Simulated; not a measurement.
# Single-point calculation, with input and output: SiC

SiC (Pm-3m, 2 atoms in the cell), computed with DFT PBE, scalar-relativistic, plane waves, PAW, no spin polarisation.

The structure was made by a generator, so it may or may not be a known phase. Figures and captions count atoms from 1; the log counts them from 0 in places.

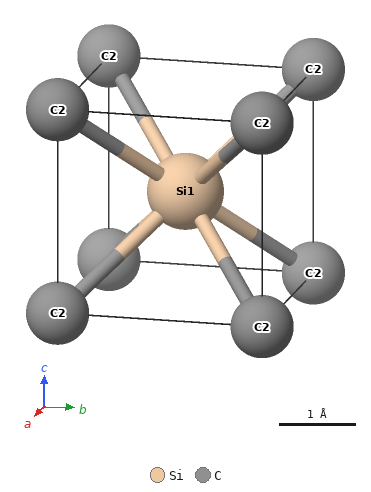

**Figure 1.** The input geometry (ball-and-stick view of the cell of the calculation, seen slightly off an axis; atoms are numbered from 1 in the order of the input). An atom can appear more than once, as a periodic image.

### The input
```yaml
crystal:
  lattice:
    - [2.78641804, 0.0, 0.0]
    - [0.0, 2.78641804, 0.0]
    - [0.0, 0.0, 2.78641804]
  atoms:
    - { symbol: Si, position: [0.5, 0.5, 0.5] }
    - { symbol: C, position: [0.0, 0.0, 0.0] }
basis:
  ecutwfc: 420
kpoints:
  mp_grid: { grid: [6, 6, 6] }
hamiltonian:
  xc: pbe
scf:
  occupations: { method: gaussian, width: 0.1 }
  lower_state_search: "off"
output:
  forces: true
  stress: true
  eigenvalues: true
```

Machine: 1 thread of Intel Xeon (Sapphire Rapids), 16 GiB of memory available, shared host.

Launched with:
```bash
dft run input.yaml --threads 1 --pin off --max-ram 2560MiB --backend cpu --events-out ev --progress --plain --runs-dir out
```

### Output
```
Engine: dft, x86_64-unknown-linux-gnu
Pseudopotentials: kind: paw
Pseudopotential: Si, paw, valence charge 4, recommended cutoff 420 eV (normal), Si.paw
Pseudopotential: C, paw, valence charge 4, recommended cutoff 420 eV (normal), C.paw
Functional definition: PBE
  parameter kappa = 0.804
  parameter beta = 0.06672455060314922
  exchange = pbe_x(kappa = kappa, mu = beta*pi^2/3)
  correlation = pbe_c(beta = beta)
Crystal: 2 atoms, lattice volume = 21.634 Å³
Basis set: ecut = 420 eV, 437 PW (Γ), exchange–correlation on 40×40×40 points (8 copies of the dense FFT grid, shifted against one another)
Bands: 8, of which v1, the nominal top of the filled ones, is band 4 counted from 1 (3 counted from 0)
Symmetry: 48 space group operations
Space group: Pm-3m (ITA 221), of the structure as read, at distance tolerance 2.8e-5 Å
k-points: 20 of 216
Non-local potential: Si, projectors of the file, l = 0: 2, l = 1: 2, l = 2: 2
Non-local potential: C, projectors of the file, l = 0: 2, l = 1: 2, l = 2: 1
PAW form: soft (Blöchl's): semilocal exchange-correlation on the pseudo side does not see the compensation charge
PAW one-centre angular grid: Si, 110 points (default); XC on 64 Gauss nodes
PAW one-centre angular grid: C, 110 points (default); XC on 64 Gauss nodes
Initial density: superposition of atomic densities (neutral atoms: chi_scale 0, normalization atom), corrected by the library's trained network
Initial wavefunctions: pseudopotential atomic-orbital guess
Functional: x = pbe(κ = 0.804, μ = 0.2195149727645171), c = pbe(β = 0.06672455060314922)
SCF iter   1: F=—  HF=-882.818325 eV  |F-HF|=—  |Δ(HF+E_count)|=         —  Δρ=1.13e-2  dr2=4.10e-2  ethr=1.77e-3  ⟨swp⟩=5.7  Hψ=2690  notcnv=0  defer=2
automatic band count: the SCF goes on with 12 bands, as 8 were too few: the levels above may hold too much charge
preconditioner: auto → none  [metal: Δε(μ)=0.049 eV  Ē_g=15.852 eV  σ=0.100 eV  W_gap=0.26  n_scr=6 (ndim 8)  ℏωp=22.6 eV  f_vac=0.000  D(μ)=2.32/eV (n_scr^D=26)  sad-step TF]
SCF iter   2: F=—  HF=-882.814026 eV  |F-HF|=—  |Δ(HF+E_count)|=   4.30e-3  Δρ=8.12e-3  dr2=2.12e-2  ethr=5.13e-4  ⟨swp⟩=1.0  Hψ=400  notcnv=0  defer=3
SCF iter   3: F=—  HF=-882.809525 eV  |F-HF|=—  |Δ(HF+E_count)|=   4.50e-3  Δρ=1.32e-3  dr2=5.50e-4  ethr=2.65e-4  ⟨swp⟩=1.1  Hψ=189  notcnv=0  defer=3
SCF iter   4: F=—  HF=-882.809403 eV  |F-HF|=—  |Δ(HF+E_count)|=   1.22e-4  Δρ=8.71e-5  dr2=1.11e-6  ethr=6.87e-6  ⟨swp⟩=1.3  Hψ=197  notcnv=0  defer=3
SCF iter   5: F=—  HF=-882.809436 eV  |F-HF|=—  |Δ(HF+E_count)|=   3.33e-5  Δρ=1.11e-5  dr2=3.21e-8  ethr=1.39e-8  ⟨swp⟩=2.4  Hψ=264  notcnv=0  defer=3
SCF iter   6: F=-882.809436 eV  HF=-882.809436 eV  |F-HF|=2.93e-11  |Δ(HF+E_count)|=   3.39e-9  Δρ=1.17e-6  dr2=1.99e-10  ethr=4.01e-10  ⟨swp⟩=5.6  Hψ=1020  notcnv=0
SCF 1 converged in 6 iterations: F = -882.809436 eV  dr2 = 1.99e-10
  greatest PAW one-centre occupation: 0.709 electrons in one spin orbital (limit 2), on the C atom at site 1 (counted from 0), in its partial waves of l = 0
SCF converged after 6 iterations
Free energy (F): -882.809436 eV
Harris-Foulkes:  -882.809436 eV  (|F-HF|=2.93e-11)
Internal energy: -882.801678 eV  (E = F + TS)
E sigma→0 (E₀):  -882.805557 eV
Entropy (-TS):   -0.007758 eV (-3.879 meV/atom)
Fermi energy:    10.236457 eV
--- Per-component energies (eV) ---
  E_band       = 34.069744
  E_kinetic    = 120.028057
  E_local      = -57.633325  (includes V_loc(G=0)·N_el)
  E_nonlocal   = 51.584736
  E_hartree    = 15.444622
  E_xc         = -101.660119
  E_vxc        = -104.294565  (∫ρ·V_xc dr)
  E_paw        = -609.656487  (= ΣΔE_a)
  E_vpaw       = -6.504480  (= ΣTr[D̂ρ^β])
  E_aug_tail   = 0.000010  (compensation charges beyond the density's cutoff)
  E_ewald      = -300.909171
  E_smearing   = -0.007758  (= −TS)
  E_closure    = 0.000000  (closes the sum)
  Σ components = -882.809436   (vs F -882.809436, Δ=0.00e0)
--- Forces (eV/Å), atoms counted from 1 ---
  atom   1  Si     0.00000000     0.00000000     0.00000000
  atom   2  C     -0.00000000     0.00000000     0.00000000
  max |Σ_I F_I| component: 5.75e-31 eV/Å
--- Stress (GPa, compression-positive) ---
      -19.630741      -0.000000       0.000000
        0.000000     -19.630741       0.000000
        0.000000      -0.000000     -19.630741
  P = ⅓ Tr σ = -19.6307 GPa (-196.307 kbar)
--- Band table (eV; the first three rows and the last of 20) ---
  k-point 0: bands = ["-5.5099", "9.3835", "9.3835", "9.3835", "10.0626", "15.5895", "15.5895", "20.9793", "20.9793", "20.9793", "28.9225", "28.9225"]
  k-point 1: bands = ["-5.0330", "6.0289", "9.7232", "9.7232", "11.5005", "16.0624", "17.2866", "20.0263", "20.0263", "21.3134", "28.3010", "28.3010"]
  k-point 2: bands = ["-3.6322", "2.1950", "10.5848", "10.5848", "12.7501", "16.6062", "17.3721", "17.9921", "17.9921", "25.1555", "25.3313", "28.0404"]
  k-point 19: bands = ["3.0627", "6.7920", "6.7920", "6.7920", "9.0772", "9.0772", "9.0772", "9.6040", "27.5962", "27.5962", "27.5962", "35.9770"]
```

### Summary

- outcome: converged
- space group (tolerance 0.01 Å): Pm-3m (221)
- electrons treated: 8
- free energy: −882.8094 eV
- Fermi energy: 10.236 eV
- gap on the k-point mesh: none (metallic)
- pressure: −19.63 GPa
- largest force (length of the vector): under 0.001 eV/Å
- wall time: 1 s
- peak memory: 0.3 GiB

The cell is under a tension of 19.6 GPa at this level, so it is not at its volume of zero pressure.
